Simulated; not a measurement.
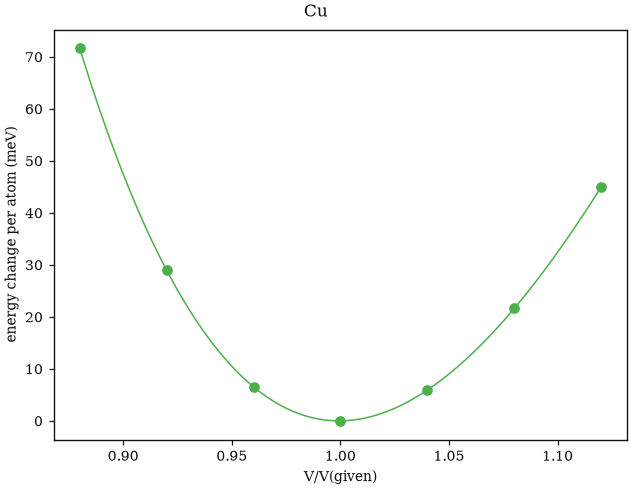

The picture above shows the energy change per atom against V/V(given) for Cu, space group Pm-3m (No. 221).

Structure:
```cif
data_structure
_symmetry_space_group_name_H-M 'P 1'
_symmetry_Int_Tables_number 1
_cell_length_a 2.4557
_cell_length_b 2.4557
_cell_length_c 2.4557
_cell_angle_alpha 90.000
_cell_angle_beta 90.000
_cell_angle_gamma 90.000
_cell_volume 14.81
loop_
_atom_site_label
_atom_site_type_symbol
_atom_site_fract_x
_atom_site_fract_y
_atom_site_fract_z
_atom_site_occupancy
Cu1 Cu 0.00000 0.00000 0.00000 1
```

Computed with an electronic-structure code: plane-wave DFT, scalar-relativistic PAW made under PBE with cores redone for the functional, no dispersion; the given relaxed cell is scaled uniformly, energy at zero smearing counts from the unscaled cell, pressure at the given Fermi-Dirac smearing is positive in compression. Level: BLYP, no spin polarisation.

- wave cutoff: 420 eV
- smearing width: 0.1 eV
- k mesh: 14×14×14

V(given) is 14.81 Å³/atom.

From this curve and the settings, what does the calculation give for the pressure at the same points?

The pressure falls from 14.78 GPa at V/V(given) 0.88 to −7.11 GPa at 1.12, and changes sign near 1.00.

```tsv
V/V(given)	pressure (GPa)
0.88	14.78
0.92	8.61
0.96	3.78
1.00	-0.02
1.04	-2.99
1.08	-5.31
1.12	-7.11
```

Cost: 7 timed runs behind this (BLYP equation of state) took 1.2 to 2 s of wall time each (median 1.4 s), on 2 threads of Arm Neoverse N1. The hosts were shared with other jobs. The program was a development build.
